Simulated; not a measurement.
Take the following structure.

```
CELL_PARAMETERS angstrom
5.61533 0.00000 0.00000
-2.80766 4.86302 0.00000
0.00000 0.00000 8.82410
ATOMIC_POSITIONS crystal
Al 0.33150 0.16575 0.14205
Al 0.66850 0.83425 0.64205
Al 0.83425 0.16575 0.14205
Al 0.16575 0.83425 0.64205
Al 0.33333 0.66667 0.34842
Al 0.66667 0.33333 0.84842
Al 0.66667 0.33333 0.46056
Al 0.33333 0.66667 0.96056
Al 0.83425 0.66850 0.14205
Al 0.16575 0.33150 0.64205
H 0.00000 0.00000 0.91060
H 0.00000 0.00000 0.41060
O 0.16581 0.83419 0.24499
O 0.83419 0.16581 0.74499
O 0.66837 0.83419 0.24499
O 0.33163 0.16581 0.74499
O 0.02907 0.51454 0.50645
O 0.97093 0.48546 0.00645
O 0.48546 0.51454 0.50645
O 0.51454 0.48546 0.00645
O 0.00000 0.00000 0.52259
O 0.00000 0.00000 0.02259
O 0.66667 0.33333 0.25343
O 0.33333 0.66667 0.75343
O 0.16581 0.33163 0.24499
O 0.83419 0.66837 0.74499
O 0.51454 0.02907 0.00645
O 0.48546 0.97093 0.50645
```

**Work out the structure from the coordinates.**

Its composition is Al5HO8. Space group P6_3mc (No. 186), lattice primitive hexagonal. One cell contains 10 Al, 2 H, 16 O, 28 atoms in all. Each H has one O at 0.99 Å. Al takes three kinds of site: 6c with six O in a distorted octahedral arrangement at 1.85 to 1.97 Å; 2b with six O in a distorted octahedral arrangement at 1.87 to 2.03 Å; 2b with four O in a distorted tetrahedral arrangement at 1.81 to 1.83 Å. With all contacts inside bonding distance counted, the coordination numbers are O 3 to 4 (mean 3.6). The bonds build a three-dimensional framework.

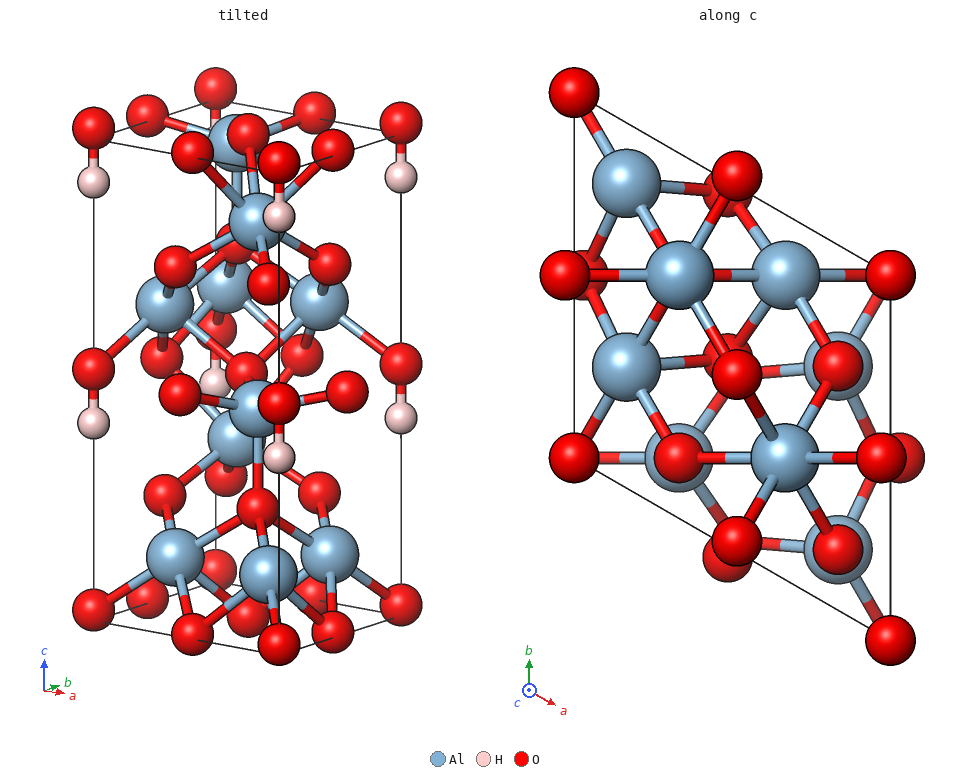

The crystal in a ball-and-stick representation, seen slightly off an axis and along the c axis. Atoms at the boundary of the conventional unit cell (the box) are drawn once for each face, edge or corner they touch.

The initial geometry was an entry, possibly a prediction, of the Crystallography Open Database. Earlier steps of the study may have refined or changed the cell and positions. It was run through an electronic-structure code as a DFT input.

At this level of theory the cell isn't at rest (stretched, at -5 GPa), so its distances can differ from those at equilibrium, the more so the softer the solid.

Run time: the run behind this (28 atoms in its input) took 59 s of wall time on one thread of Arm Neoverse V1. The command was `dft run input.yaml --threads 1 --pin off --max-ram 2560MiB --backend cpu --events-out ev --progress --plain --runs-dir out`. The host was shared, and the program was a development build.
